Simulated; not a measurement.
**Li on Ag(111): change of the work function**

Wanted: Δφ(θ) for Li/Ag(111), starting from the fcc site.

Program: an electronic-structure code. Level of theory: plane-wave DFT, PBE, built-in PAW. Results are calculated unless marked as measured.

### 1. Set-up

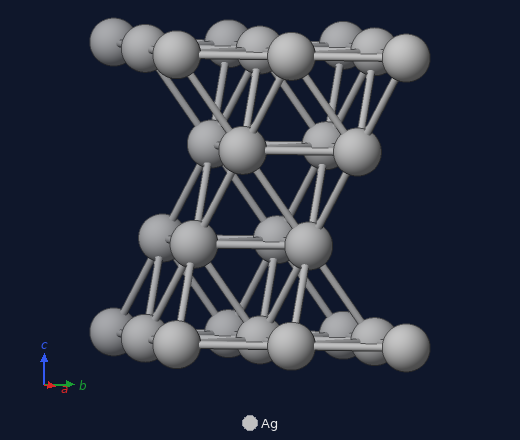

The starting structure, seen from the side, with the c axis up (silver light grey). 2×2×1 cells are drawn. Some periodic images of atoms are drawn too.

The cell holds 4 atoms: 4 Ag. Its edges and angles: a = 2.892 Å, b = 2.892 Å, c = 25.084 Å, α = 90.0°, β = 90.0°, γ = 60.0°. Vacuum lies along c.

### 2. The clean slab

The bare slab comes first, as the zero from which every change is counted. The two lowest layers are held at bulk places and the upper ones relax. The dipole correction removes the false field that a one-sided slab makes across the periodic vacuum, so each face gets a flat vacuum level of its own.

File input.yaml:

```yaml
crystal:
  lattice:
    - [2.8920667351, 0.0, 0.0]
    - [1.4460333675, 2.504603262, 0.0]
    - [0.0, 0.0, 25.084087803]
  atoms:
    - { symbol: Ag, position: [0.0, 0.0, 0.3587931947] }
    - { symbol: Ag, position: [0.3333333333, 0.3333333333, 0.4529310649] }
    - { symbol: Ag, position: [0.6666666667, 0.6666666667, 0.5470689351] }
    - { symbol: Ag, position: [0.0, 0.0, 0.6412068053] }
kpoints:
  mp_grid: { grid: [12, 12, 1] }
hamiltonian:
  xc: pbe
scf:
  occupations: { method: fermi_dirac, width: 0.1 }
  convergence: { dr2_threshold: 1.0e-08 }
efield:
  axis: 3
  dipole_correction: true
  ramp_position: 0.97
  ramp_width: 0.06
relax:
  f_tol: 0.02
  max_steps: 60
  constraints: [{ sites: [0, 1] }]
output:
  write_potential: true
  write_density: true
  volumetric_format: npy
```

Started as:

```
$ dft run input.yaml --threads 4 --pin off --max-ram 12288MiB --backend cpu --events-out ev --progress --plain --runs-dir out
```

Numbers of over 12 decimals in the logs are rounded to 6 here.

The program printed:

```text
Engine: dft, aarch64-unknown-linux-gnu
Pseudopotentials: kind: paw
Pseudopotential: Ag, paw, valence charge 19, recommended cutoff 420 eV (normal), Ag.paw
Functional definition: PBE
  parameter kappa = 0.804
  parameter beta = 0.066725
  exchange = pbe_x(kappa = kappa, mu = beta*pi^2/3)
  correlation = pbe_c(beta = beta)
Crystal: 4 atoms, lattice volume = 181.696 Å³
Basis set: ecut = 420 eV, 3551 PW (Γ), exchange–correlation on 40×40×360 points (8 copies of the dense FFT grid, shifted against one another)
Bands: 46, of which v1, the nominal top of the filled ones, is band 38 counted from 1 (37 counted from 0)
Symmetry: 6 space group operations
k-points: 19 of 144 (time reversal used)
Non-local potential: Ag, projectors of the file, l = 0: 3, l = 1: 2, l = 2: 2, l = 3: 1
PAW form: soft (Blöchl's): semilocal exchange-correlation on the pseudo side does not see the compensation charge
PAW one-centre angular grid: Ag, 590 points (default); XC on 64 Gauss nodes
Initial density: superposition of atomic densities (neutral atoms: chi_scale 0, normalization atom), corrected by the library's trained network
Initial wavefunctions: pseudopotential atomic-orbital guess
Functional: x = pbe(κ = 0.804, μ = 0.219515), c = pbe(β = 0.066725)
SCF iter   1: F=—  HF=-30361.536039 eV  |F-HF|=—  |Δ(HF+E_count)|=         —  Δρ=1.43e-3  dr2=2.13e-2  ethr=1.77e-3  p=0.000 e·Å  D=4.57e-14 V/Å  ΔV_dip=-0.00 eV  dr2_dipole=1.51e-9  V_vac-E_F(+/−)=4.39/4.39 eV  ⟨swp⟩=7.4  Hψ=3672  notcnv=0  defer=12
efield: sawtooth ramp at fractional position 0.9700 (set: `efield.ramp_position`, or a place that a band, a saddle search or an elastic batch's reference lends), width 0.0600; the density the first Hamiltonian is built on has a dipole p = 0.000 e·Å; the dipole correction subtracts the counter field D = 4.57e-14 V/Å, which shifts the + side's vacuum level by -0.00 eV against the − side's; the planar-averaged density in the ramp window peaks in size at 3.3e-6 e/Å³
preconditioner: auto → LDOS  [metal: Δε(μ)=0.132 eV  Ē_g=9.346 eV  σ=0.100 eV  W_gap=0.32  n_scr=18 (ndim 8)  ℏωp=18.3 eV  f_vac=0.583  D(μ)=0.82/eV (n_scr^D=6)  β→1.0]
SCF iter   2: F=—  HF=-30361.540493 eV  |F-HF|=—  |Δ(HF+E_count)|=   4.45e-3  Δρ=1.71e-3  dr2=1.09e-2  ethr=2.80e-5  p=-0.000 e·Å  D=-9.70e-6 V/Å  ΔV_dip=0.00 eV  dr2_dipole=2.53e-10  V_vac-E_F(+/−)=4.43/4.43 eV  ⟨swp⟩=2.2  Hψ=1740  notcnv=0  defer=25
SCF iter   3: F=—  HF=-30361.538911 eV  |F-HF|=—  |Δ(HF+E_count)|=   1.58e-3  Δρ=5.15e-4  dr2=3.96e-4  ethr=1.43e-5  p=-0.000 e·Å  D=-2.39e-6 V/Å  ΔV_dip=0.00 eV  dr2_dipole=6.30e-10  V_vac-E_F(+/−)=4.45/4.45 eV  ⟨swp⟩=2.0  Hψ=1312  notcnv=0  defer=25
SCF iter   4: F=—  HF=-30361.538844 eV  |F-HF|=—  |Δ(HF+E_count)|=   6.66e-5  Δρ=7.08e-5  dr2=1.22e-5  ethr=5.20e-7  p=-0.000 e·Å  D=-1.65e-6 V/Å  ΔV_dip=0.00 eV  dr2_dipole=2.09e-10  V_vac-E_F(+/−)=4.45/4.45 eV  ⟨swp⟩=3.2  Hψ=1672  notcnv=0  defer=25
SCF iter   5: F=—  HF=-30361.538814 eV  |F-HF|=—  |Δ(HF+E_count)|=   3.00e-5  Δρ=2.65e-5  dr2=1.77e-6  ethr=1.60e-8  p=-0.000 e·Å  D=-4.88e-8 V/Å  ΔV_dip=0.00 eV  dr2_dipole=3.15e-12  V_vac-E_F(+/−)=4.45/4.45 eV  ⟨swp⟩=2.6  Hψ=1527  notcnv=0  defer=25
SCF iter   6: F=—  HF=-30361.538866 eV  |F-HF|=—  |Δ(HF+E_count)|=   5.23e-5  Δρ=9.20e-6  dr2=1.40e-7  ethr=2.33e-9  p=0.000 e·Å  D=9.44e-8 V/Å  ΔV_dip=-0.00 eV  dr2_dipole=1.07e-12  V_vac-E_F(+/−)=4.46/4.46 eV  ⟨swp⟩=2.2  Hψ=1220  notcnv=0  defer=25
SCF iter   7: F=—  HF=-30361.538866 eV  |F-HF|=—  |Δ(HF+E_count)|=   3.56e-8  Δρ=3.14e-6  dr2=2.09e-8  ethr=1.84e-10  p=0.000 e·Å  D=3.04e-8 V/Å  ΔV_dip=-0.00 eV  dr2_dipole=1.25e-13  V_vac-E_F(+/−)=4.46/4.46 eV  ⟨swp⟩=2.4  Hψ=1586  notcnv=0  defer=25
SCF iter   8: F=-30361.538866 eV  HF=-30361.538866 eV  |F-HF|=2.75e-9  |Δ(HF+E_count)|=   5.33e-9  Δρ=6.78e-7  dr2=5.64e-10  ethr=1.32e-11  p=-0.000 e·Å  D=-8.55e-9 V/Å  ΔV_dip=0.00 eV  dr2_dipole=6.95e-15  V_vac-E_F(+/−)=4.46/4.46 eV  ⟨swp⟩=8.7  Hψ=5198  notcnv=0
SCF 1 converged in 8 iterations: F = -30361.538866 eV  dr2 = 5.64e-10
  greatest PAW one-centre occupation: 1.000 electrons in one spin orbital (limit 2), on the Ag atom at site 1 (counted from 0), in its partial waves of l = 0
relax step   1: F+E_penalty+E_count = -30361.53886649 eV  Δ(F+E_penalty+E_count) = +0.000e0 eV  max|allowed force component| = 1.394e-1 eV/Å  Δτ_max = 0.0000 Å  (8 SCF iters, accepted)
Initial density: handed on by an earlier stage of this run
Initial wavefunctions: those handed on with the density
iter 1 solved again at ethr=1.65e-5 eV; its pass at ethr=3.10e-3 eV (dr2=1.25e-2 eV) is discarded
SCF iter   1: F=—  HF=-30361.545702 eV  |F-HF|=—  |Δ(HF+E_count)|=         —  Δρ=2.56e-3  dr2=1.12e-2  ethr=1.65e-5  p=-0.000 e·Å  D=-2.89e-8 V/Å  ΔV_dip=0.00 eV  dr2_dipole=8.08e-5  V_vac-E_F(+/−)=4.45/4.45 eV  ⟨swp⟩=2.0  Hψ=3443  notcnv=0  defer=33
efield: sawtooth ramp at fractional position 0.9700 (set: `efield.ramp_position`, or a place that a band, a saddle search or an elastic batch's reference lends), width 0.0600; the density the first Hamiltonian is built on has a dipole p = -0.000 e·Å; the dipole correction subtracts the counter field D = -2.89e-8 V/Å, which shifts the + side's vacuum level by +0.00 eV against the − side's; the planar-averaged density in the ramp window peaks in size at 6.5e-7 e/Å³
preconditioner: auto → LDOS  [metal: Δε(μ)=0.209 eV  Ē_g=9.267 eV  σ=0.100 eV  W_gap=0.48  n_scr=18 (ndim 8)  ℏωp=18.3 eV  f_vac=0.579  D(μ)=0.92/eV (n_scr^D=6)  β→1.0]
SCF iter   2: F=—  HF=-30361.545730 eV  |F-HF|=—  |Δ(HF+E_count)|=   2.81e-5  Δρ=2.20e-3  dr2=1.62e-2  ethr=1.47e-5  p=0.001 e·Å  D=1.26e-3 V/Å  ΔV_dip=-0.03 eV  dr2_dipole=1.53e-3  V_vac-E_F(+/−)=4.40/4.43 eV  ⟨swp⟩=2.1  Hψ=1485  notcnv=0  defer=33
SCF iter   3: F=—  HF=-30361.542249 eV  |F-HF|=—  |Δ(HF+E_count)|=   3.48e-3  Δρ=4.16e-4  dr2=3.20e-4  ethr=1.47e-5  p=-0.002 e·Å  D=-1.87e-3 V/Å  ΔV_dip=0.05 eV  dr2_dipole=4.02e-5  V_vac-E_F(+/−)=4.49/4.44 eV  ⟨swp⟩=2.0  Hψ=1399  notcnv=0  defer=33
SCF iter   4: F=—  HF=-30361.542227 eV  |F-HF|=—  |Δ(HF+E_count)|=   2.28e-5  Δρ=2.30e-4  dr2=1.11e-4  ethr=4.21e-7  p=-0.001 e·Å  D=-1.01e-3 V/Å  ΔV_dip=0.03 eV  dr2_dipole=2.23e-7  V_vac-E_F(+/−)=4.47/4.44 eV  ⟨swp⟩=2.2  Hψ=1528  notcnv=0  defer=33
SCF iter   5: F=—  HF=-30361.542207 eV  |F-HF|=—  |Δ(HF+E_count)|=   1.94e-5  Δρ=3.25e-5  dr2=3.43e-6  ethr=1.46e-7  p=-0.001 e·Å  D=-1.14e-3 V/Å  ΔV_dip=0.03 eV  dr2_dipole=7.58e-7  V_vac-E_F(+/−)=4.47/4.44 eV  ⟨swp⟩=2.0  Hψ=1327  notcnv=0  defer=33
SCF iter   6: F=—  HF=-30361.542212 eV  |F-HF|=—  |Δ(HF+E_count)|=   4.87e-6  Δρ=1.26e-5  dr2=2.99e-7  ethr=4.51e-9  p=-0.001 e·Å  D=-1.17e-3 V/Å  ΔV_dip=0.03 eV  dr2_dipole=8.71e-9  V_vac-E_F(+/−)=4.47/4.44 eV  ⟨swp⟩=2.0  Hψ=1297  notcnv=0  defer=33
SCF iter   7: F=—  HF=-30361.542212 eV  |F-HF|=—  |Δ(HF+E_count)|=   9.44e-8  Δρ=3.85e-6  dr2=3.52e-8  ethr=3.94e-10  p=-0.001 e·Å  D=-1.17e-3 V/Å  ΔV_dip=0.03 eV  dr2_dipole=4.22e-12  V_vac-E_F(+/−)=4.47/4.44 eV  ⟨swp⟩=2.0  Hψ=1501  notcnv=0  defer=33
SCF iter   8: F=-30361.542212 eV  HF=-30361.542212 eV  |F-HF|=2.94e-9  |Δ(HF+E_count)|=   2.53e-8  Δρ=8.96e-7  dr2=1.21e-9  ethr=1.32e-11  p=-0.001 e·Å  D=-1.16e-3 V/Å  ΔV_dip=0.03 eV  dr2_dipole=2.56e-11  V_vac-E_F(+/−)=4.47/4.44 eV  ⟨swp⟩=9.0  Hψ=5308  notcnv=0
SCF 2 converged in 8 iterations: F = -30361.542212 eV  dr2 = 1.21e-9
relax step   2: F+E_penalty+E_count = -30361.54221217 eV  Δ(F+E_penalty+E_count) = -3.346e-3 eV  max|allowed force component| = 5.879e-2 eV/Å  Δτ_max = 0.1208 Å  (8 SCF iters, accepted)
SCF iter   1: F=—  HF=-30361.543984 eV  |F-HF|=—  |Δ(HF+E_count)|=         —  Δρ=9.71e-4  dr2=1.77e-3  ethr=2.01e-5  p=-0.001 e·Å  D=-1.16e-3 V/Å  ΔV_dip=0.03 eV  dr2_dipole=5.25e-5  V_vac-E_F(+/−)=4.48/4.45 eV  ⟨swp⟩=3.8  Hψ=2048  notcnv=0  defer=33
efield: sawtooth ramp at fractional position 0.9700 (set: `efield.ramp_position`, or a place that a band, a saddle search or an elastic batch's reference lends), width 0.0600; the density the first Hamiltonian is built on has a dipole p = -0.001 e·Å; the dipole correction subtracts the counter field D = -1.16e-3 V/Å, which shifts the + side's vacuum level by +0.03 eV against the − side's; the planar-averaged density in the ramp window peaks in size at 7.8e-7 e/Å³
preconditioner: auto → LDOS  [metal: Δε(μ)=0.206 eV  Ē_g=9.288 eV  σ=0.100 eV  W_gap=0.47  n_scr=18 (ndim 8)  ℏωp=18.3 eV  f_vac=0.581  D(μ)=0.89/eV (n_scr^D=6)  β→1.0]
SCF iter   2: F=—  HF=-30361.544011 eV  |F-HF|=—  |Δ(HF+E_count)|=   2.63e-5  Δρ=9.28e-4  dr2=2.53e-3  ethr=2.33e-6  p=-0.002 e·Å  D=-1.70e-3 V/Å  ΔV_dip=0.04 eV  dr2_dipole=3.84e-5  V_vac-E_F(+/−)=4.50/4.46 eV  ⟨swp⟩=2.7  Hψ=1897  notcnv=0  defer=33
SCF iter   3: F=—  HF=-30361.543427 eV  |F-HF|=—  |Δ(HF+E_count)|=   5.84e-4  Δρ=1.90e-4  dr2=6.10e-5  ethr=2.33e-6  p=-0.001 e·Å  D=-6.14e-4 V/Å  ΔV_dip=0.02 eV  dr2_dipole=4.87e-6  V_vac-E_F(+/−)=4.47/4.45 eV  ⟨swp⟩=2.0  Hψ=1396  notcnv=0  defer=33
SCF iter   4: F=—  HF=-30361.543410 eV  |F-HF|=—  |Δ(HF+E_count)|=   1.72e-5  Δρ=8.92e-5  dr2=1.40e-5  ethr=8.03e-8  p=-0.001 e·Å  D=-8.67e-4 V/Å  ΔV_dip=0.02 eV  dr2_dipole=8.57e-9  V_vac-E_F(+/−)=4.47/4.45 eV  ⟨swp⟩=2.5  Hψ=1546  notcnv=0  defer=33
SCF iter   5: F=—  HF=-30361.543410 eV  |F-HF|=—  |Δ(HF+E_count)|=   3.08e-7  Δρ=1.46e-5  dr2=9.73e-7  ethr=1.84e-8  p=-0.001 e·Å  D=-8.27e-4 V/Å  ΔV_dip=0.02 eV  dr2_dipole=2.54e-7  V_vac-E_F(+/−)=4.47/4.45 eV  ⟨swp⟩=2.0  Hψ=1332  notcnv=0  defer=33
SCF iter   6: F=—  HF=-30361.543462 eV  |F-HF|=—  |Δ(HF+E_count)|=   5.22e-5  Δρ=4.76e-6  dr2=6.37e-8  ethr=1.28e-9  p=-0.001 e·Å  D=-8.00e-4 V/Å  ΔV_dip=0.02 eV  dr2_dipole=9.85e-9  V_vac-E_F(+/−)=4.47/4.45 eV  ⟨swp⟩=2.0  Hψ=1200  notcnv=0  defer=33
SCF iter   7: F=—  HF=-30361.543462 eV  |F-HF|=—  |Δ(HF+E_count)|=   2.80e-8  Δρ=1.89e-6  dr2=1.05e-8  ethr=1.32e-11  p=-0.001 e·Å  D=-7.97e-4 V/Å  ΔV_dip=0.02 eV  dr2_dipole=1.65e-11  V_vac-E_F(+/−)=4.47/4.45 eV  ⟨swp⟩=9.1  Hψ=5615  notcnv=0
SCF iter   8: F=-30361.543462 eV  HF=-30361.543462 eV  |F-HF|=1.11e-9  |Δ(HF+E_count)|=   4.10e-9  Δρ=4.63e-7  dr2=2.69e-10  ethr=1.32e-11  p=-0.001 e·Å  D=-7.96e-4 V/Å  ΔV_dip=0.02 eV  dr2_dipole=1.32e-13  V_vac-E_F(+/−)=4.47/4.45 eV  ⟨swp⟩=8.2  Hψ=5047  notcnv=0
SCF 3 converged in 8 iterations: F = -30361.543462 eV  dr2 = 2.69e-10
relax step   3: F+E_penalty+E_count = -30361.54346218 eV  Δ(F+E_penalty+E_count) = -1.250e-3 eV  max|allowed force component| = 3.526e-3 eV/Å  Δτ_max = 0.0437 Å  (8 SCF iters, accepted)
NSCF: frozen V_eff on 19 k-points
the band table was solved once a step of the walk had ended and its energy, with any forces and stress, was formed, with the checks that follow a solve (4634 applications of the Hamiltonian). They found nothing against the state; the energy, forces and stress were not computed again (output.eigenvalues in the input reference)
SCF converged after 8 iterations
Free energy (F): -30361.543462 eV
Harris-Foulkes:  -30361.543462 eV  (|F-HF|=1.11e-9)
Internal energy: -30361.511446 eV  (E = F + TS)
E sigma→0 (E₀):  -30361.527454 eV
Entropy (-TS):   -0.032016 eV (-8.004 meV/atom)
Fermi energy:    3.774940 eV
Dipole field:    D = -0.000797 V/Å  (p = -0.000800 e·Å, saw-weighted, corrected)
Work function:   Φ+ = 4.4694 eV   Φ− = 4.4494 eV
Levels:          The Fermi level and band energies are counted from a zero that moves with the ramp; work functions are not
--- Per-component energies (eV) ---
  E_band       = -1960.547775
  E_kinetic    = 2109.099075
  E_local      = -128020.276560  (includes V_loc(G=0)·N_el)
  E_nonlocal   = 320.756910
  E_hartree    = 63107.808631
  E_xc         = -738.272180
  E_vxc        = -937.843934  (∫ρ·V_xc dr)
  E_paw        = -15609.056265  (= ΣΔE_a)
  E_vpaw       = -1647.903651  (= ΣTr[D̂ρ^β])
  E_aug_tail   = 0.001306  (compensation charges beyond the density's cutoff)
  E_efield     = 0.000000  (sawtooth field / dipole correction)
  E_vefield    = 0.001582  (∫n·V_field dr)
  E_ewald      = 48468.427637
  E_smearing   = -0.032016  (= −TS)
  E_closure    = 0.000000  (closes the sum)
  Σ components = -30361.543462   (vs F -30361.543462, Δ=0.00e0)
--- Forces (eV/Å), atoms counted from 1 ---
  atom   1  Ag    -0.00000000     0.00000000    -0.13252268
  atom   2  Ag     0.00000000    -0.00000000     0.12981903
  atom   3  Ag    -0.00000000    -0.00000000     0.00352622
  atom   4  Ag    -0.00000000    -0.00000000    -0.00082124
  max |Σ_I F_I| component: 1.33e-6 eV/Å
--- Band table (eV; the first three rows and the last of 19) ---
  k-point 0: bands = [... 34 lower, 0.3804, 0.4880, 0.4880, 0.7234, 0.7234, 2.7357, 3.9494, 7.7601, ... 4 higher]
  k-point 1: bands = [... 34 lower, 0.3192, 0.4035, 0.4876, 0.7293, 1.0045, 3.0032, 4.3438, 7.8970, ... 4 higher]
  k-point 2: bands = [... 34 lower, 0.1786, 0.4121, 0.4831, 0.7430, 1.5725, 3.6517, 5.3129, 8.3086, ... 4 higher]
  k-point 18: bands = [... 34 lower, 0.6631, 0.6714, 7.1502, 7.3285, 7.3357, 8.0731, 8.0825, 8.4313, ... 4 higher]
--- Relaxed structure (3 steps of the walk, 3 accepted, 0 SCFs on fresh bases) ---
  F+E_penalty+E_count = -30361.54346218 eV   max|allowed force component| = 3.526e-3 eV/Å
  atoms:
    - { symbol: Ag, position: [0.0, 0.0, 0.3587931947] }
    - { symbol: Ag, position: [0.333333, 0.333333, 0.452931] }
    - { symbol: Ag, position: [0.666667, 0.666667, 0.548158] }
    - { symbol: Ag, position: [2.5445413763024496e-18, -1.1400015482013495e-18, 0.644283] }
```

Elapsed: 9.3 s, on 4 threads of Arm Neoverse V2, shared host; peak memory 0.51 GiB.

Relaxation path:

| step | energy less that of the first step (eV) | largest force component (eV/Å) |
| --- | --- | --- |
| 1 | 0.0000 | 0.1394 |
| 2 | -0.0033 | 0.0588 |
| 3 | -0.0046 | 0.0035 |

The run keeps the 6 symmetry operations that it works with, so distortions that break them were not tested.

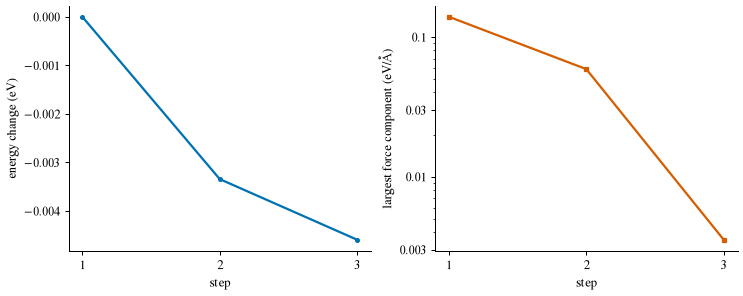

Energy and largest force along the relaxation.

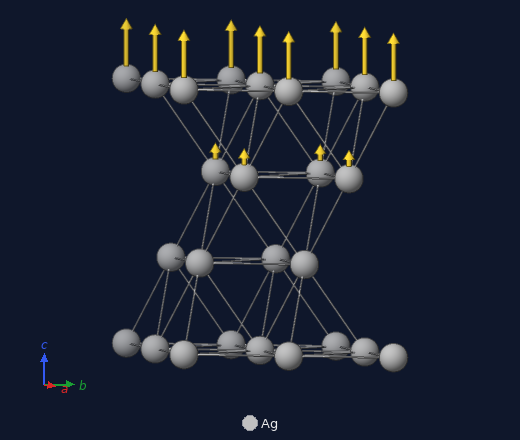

Displacements in the relaxation, exaggerated; the longest in the cell stands for 0.08 Å. 2×2×1 cells are drawn. Some periodic images of atoms are drawn too.

The atoms that moved most (Å):

```csv
atom,dx,dy,dz,length
Ag4,0.000,0.000,0.077,0.077
Ag3,0.000,0.000,0.027,0.027
```

Final coordinates:

```cif
data_structure
_symmetry_space_group_name_H-M 'P 1'
_symmetry_Int_Tables_number 1
_cell_length_a 2.8921
_cell_length_b 2.8921
_cell_length_c 25.0841
_cell_angle_alpha 90.000
_cell_angle_beta 90.000
_cell_angle_gamma 60.000
_cell_volume 181.70
loop_
_atom_site_label
_atom_site_type_symbol
_atom_site_fract_x
_atom_site_fract_y
_atom_site_fract_z
_atom_site_occupancy
Ag1 Ag 0.00000 0.00000 0.35879 1
Ag2 Ag 0.33333 0.33333 0.45293 1
Ag3 Ag 0.66667 0.66667 0.54816 1
Ag4 Ag 0.00000 0.00000 0.64428 1
```

Numbers from this step:

- energy at zero smearing: -30361.5275 eV
- work function, upper face: 4.469 eV
- dipole along the normal: -8.00e-4 e·Å

Running mean over 2.361 Å of the planar mean; the ramp of the sawtooth is left out. The electron's electrostatic potential energy less the Fermi level by z:

```csv
z (Å),electron's electrostatic potential energy less the Fermi level (eV)
4,4.45
5,4.44
6,4.38
7,3.48
8,-2.25
9,-5.85
10,-6.03
11,-6.05
12,-5.92
13,-5.89
14,-5.97
15,-5.68
16,-5.86
17,-3.28
18,2.97
19,4.36
20,4.46
21,4.47
22,4.47
```

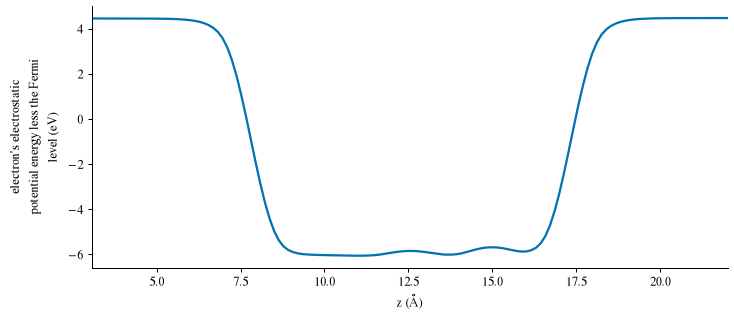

Electron's electrostatic potential energy less the Fermi level against z.

The relaxation took 3 steps and lowered the energy by 0.0046 eV; the largest force on the free atoms ends at 0.0035 eV/Å.

The work function of the upper face is 4.47 eV.

(Part 1 of 5 ends here.)

[Logs are printed without paths, hosts, clocks, repeated set-up lines and the standing remarks that a program may print on its own settings, such as how far it seeks lower states.]

[Hosts, paths, dates, database ids (printed as entryN), source tags and the programs' standing remarks are cut or masked in the printed files.]

[Maps of the electrostatic potential energy from the program leave out the sawtooth potential of an applied field or a dipole correction, so their vacuum need not be flat; planar profiles and work functions include it.]
